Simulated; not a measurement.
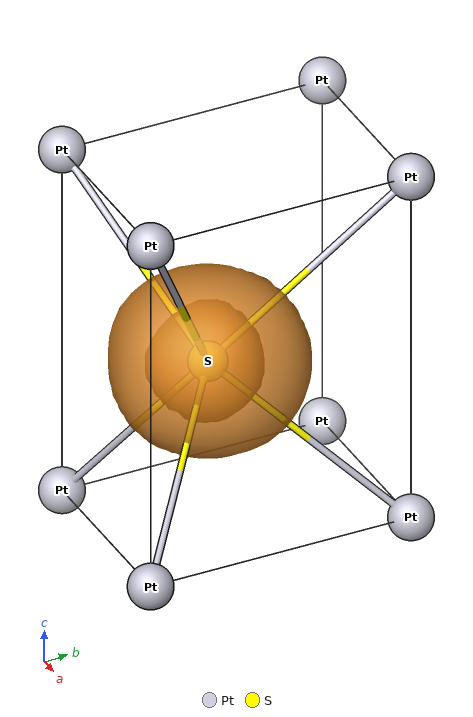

*PtS. Isosurface of the electron localisation function at 0.75 (orange), seen slightly off an axis. Core shells and regions of very low density are left out. Sticks mark near contacts.*

Space group P-6m2; a generated structure, not necessarily the stable one; built by placing these elements on a known structure type; computed pressure about −20 GPa in this cell.

All numbers below come from an electronic-structure code, Kohn-Sham DFT of a periodic cell, PBEsol0, built-in PAW.

Core electrons are frozen (PAW), and the valence fields are smoothed inside the atomic spheres.

What do the ELF domains correspond to?

Answer. The ELF exceeds this value in one region wrapped around S (its valence shell), counted in one cell of 2 atoms. Regions shared between cells count once. Along the contacts the grid gives the following. Pt–S (2.67 Å): the ELF peaks at about 0.85 in the valence shell of S, 0.8 Å from its nucleus, and drops to about 0.25 between the two atoms.

Run time: the PBEsol0 single point behind this (2 atoms in its input) needed 16 s on one NVIDIA H100 GPU, with 2 threads of AMD EPYC 7R13 (Zen 3). The host was shared, and the program was a development build.
